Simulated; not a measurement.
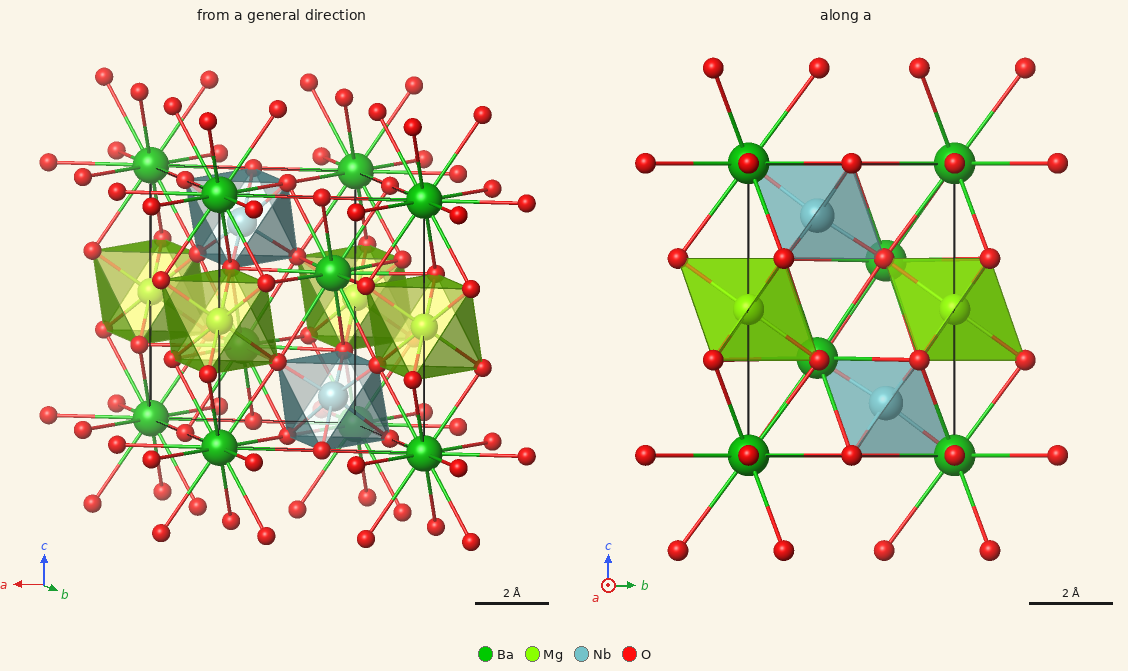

Drawn in the polyhedral manner and seen from a general direction and along the a axis. The lines enclose the conventional unit cell; boundary atoms appear with their images. A few atoms beyond the faces are included.

The cell measures a = 5.775 Å, b = 5.775 Å, c = 7.088 Å, α = 90.00°, β = 90.00°, γ = 120.00°.

Bonds shown: Ba–O up to 3.64 Å, Mg–O up to 2.66 Å, Nb–O up to 2.43 Å (cut-off distances).

The composition is Ba₃MgNb₂O₉.

Determine the space group.

Answer. P-3m1 (No. 164).

Give the coordination environment of Ba.

Answer. Twelve O in a cuboctahedral arrangement at about 2.9 Å.

Describe the bonded network.

Answer. The bonds build a three-dimensional framework.

Describe the polyhedral units and how they are joined.

Answer. The polyhedra are MgO6 octahedra and NbO6 octahedra; they share corners.

It goes back to a structure as deposited in the Crystallography Open Database. Earlier steps of the study may have refined or changed the cell and positions. A calculation with the program used it as input.

Run time: the run behind this (15 atoms in its input) took 8.2 s (wall time) on one thread of Intel Xeon 6975P-C (Granite Rapids). The command was `dft run input.yaml --threads 1 --pin off --max-ram 2560MiB --backend cpu --events-out ev --progress --plain --runs-dir out`. The host was shared, and the program was a development build.
